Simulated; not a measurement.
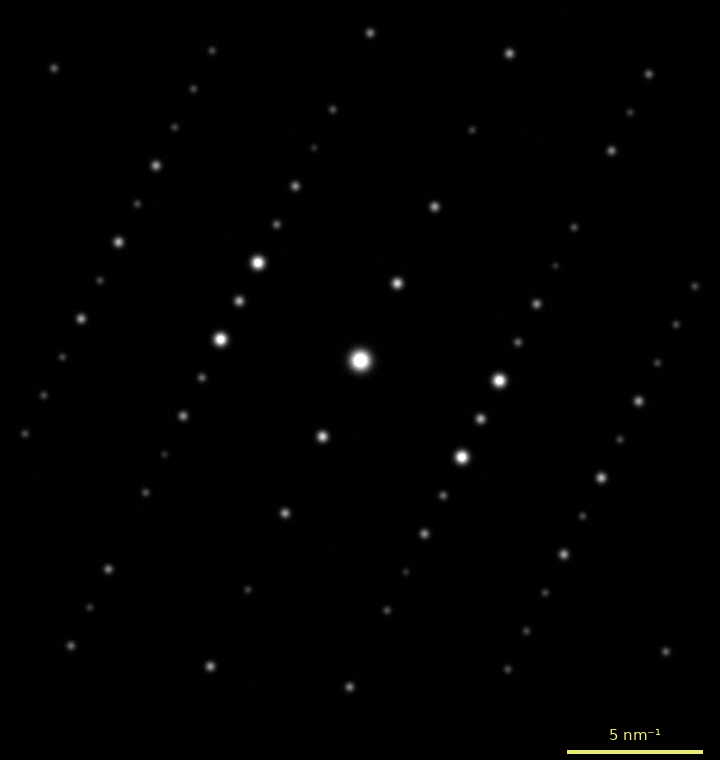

The pattern is a kinematic simulation for 200 kV electrons (no multiple scattering; isotropic B = 0.5 Å²).

It belongs to SiRh, space group Pnma (No. 62), a = 5.45 Å, b = 2.93 Å, c = 6.29 Å. Structure: the end point of a relaxation (final pressure about 20 GPa) with the program, DFT, PAW plane waves, r2scan; the starting structure was generated, so it need not be a known form of this composition.

### Measure the pattern against the scale bar and name the zone.

The spots form a rectangular net whose two shortest vectors correspond to d = 6.29 Å and 2.00 Å, 90.0° apart. They index as 0 0 1 (itself extinct) and 2 -1 0, so the zone axis is [120] (or an equivalent direction of <120>).

### List the strongest reflections.

Strongest reflections with d > 0.80 Å, one of each family (|F|² from tabulated Gaussian fits of the electron scattering factors, times a small damping for the curvature of the Ewald sphere):

| hkl | d (Å) | I (strongest = 100) |
| --- | --- | --- |
| 2 -1 1 | 1.903 | 100 |
| 0 0 2 | 3.146 | 30 |
| 4 -2 0 | 0.998 | 16 |
| 2 -1 0 | 1.997 | 15 |
| 4 -2 2 | 0.952 | 11 |
| 0 0 4 | 1.573 | 10 |

The run behind this (8 atoms in its input) took 4.3 min of wall time on 2 threads of Arm Neoverse V1. Launch command: `dft run input.yaml --threads 2 --pin off --max-ram 3584MiB --backend cpu --events-out ev --progress --plain --runs-dir out`. The host was shared with other jobs. The program was a development build.
